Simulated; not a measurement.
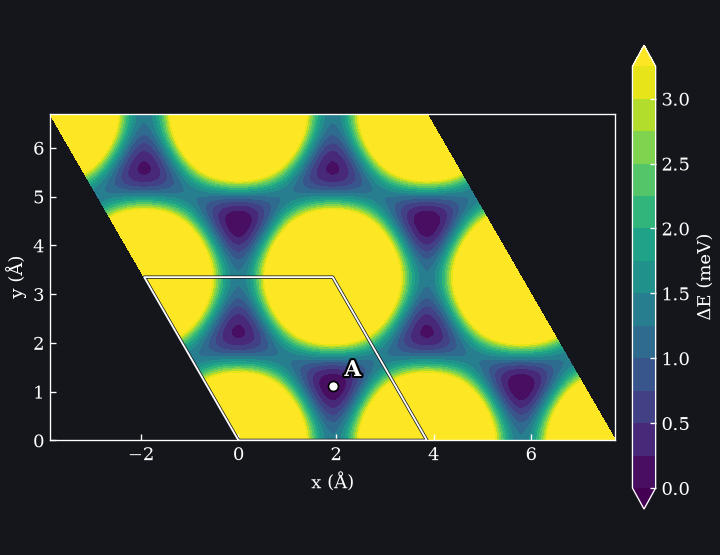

CO on a two-dimensional sheet of HfTe₂ of the 1H type (12 atoms of substrate and one adsorbate in a 2 × 2 cell). CO (O end down) is moved over the surface cell at a fixed height above a rigid substrate; the origin of the map has the adsorbate above Te5; the height is held at 3.80 Å. Places are given modulo a cell vector. The map is drawn in real space over the plane of the surface. The scan uses a 6 × 6 grid; 10 points were computed and 26 follow by symmetry. Places are given in fractions of the 1 × 1 surface cell. Energies are in meV, from the lowest grid point. At a fixed height the lowest place need not be the adsorption site. Theory: DFT PBE+D3(BJ), scalar-relativistic, plane waves, PAW. Settings: cutoff 420 eV, k-mesh 6×6×1, gaussian smearing 0.05 eV, no spin polarisation.

The picture shows filled contours, the outline of one cell of the 2 × 2 shown, one colour for all values above the top of the scale, the point A. Between grid points the surface is interpolated.

**Find the lowest pass out of the well at A.**

The easiest path leads from the well at a threefold hollow over a second-layer Hf atom, (4/6, 2/6) of the cell vectors to a well of about the same depth at a threefold hollow, (2/6, 4/6) of the cell vectors. Its highest point lies about 1.3 meV above the bottom of the first well on the interpolated surface, at a bridge site between two Te atoms, (0/6, 3/6) of the cell vectors. Seen from the upper well the barrier is about 1.1 meV. This is the barrier on the constrained surface; relaxing the other coordinates would change it.

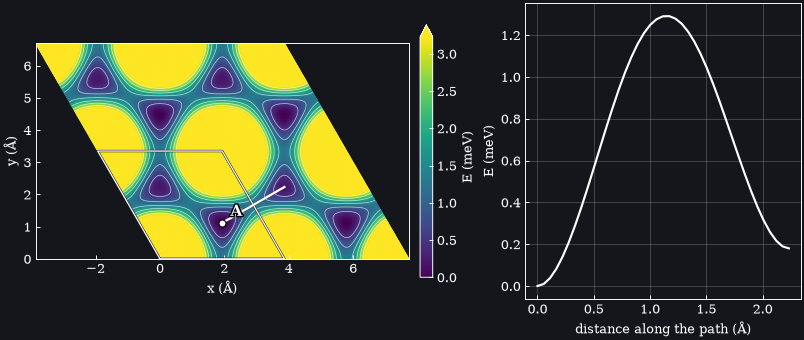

In the figure: a smooth colour map with a few white contour lines, a line along the lowest path, the outline of one cell of the 2 × 2 shown, one colour for all values above the top of the scale, the energy along the path at the right. Between grid points the surface is interpolated.

PAW datasets: the set soft_1.

Timing: a run of the calculation behind this (14 atoms in its input) took 25 min (wall time) on 2 threads of Arm Neoverse V2. Command: `dft run input.yaml --threads 2 --pin off --max-ram 6144MiB --backend cpu --events-out ev --progress --plain --runs-dir out`. The host was shared, and the program was a development build.
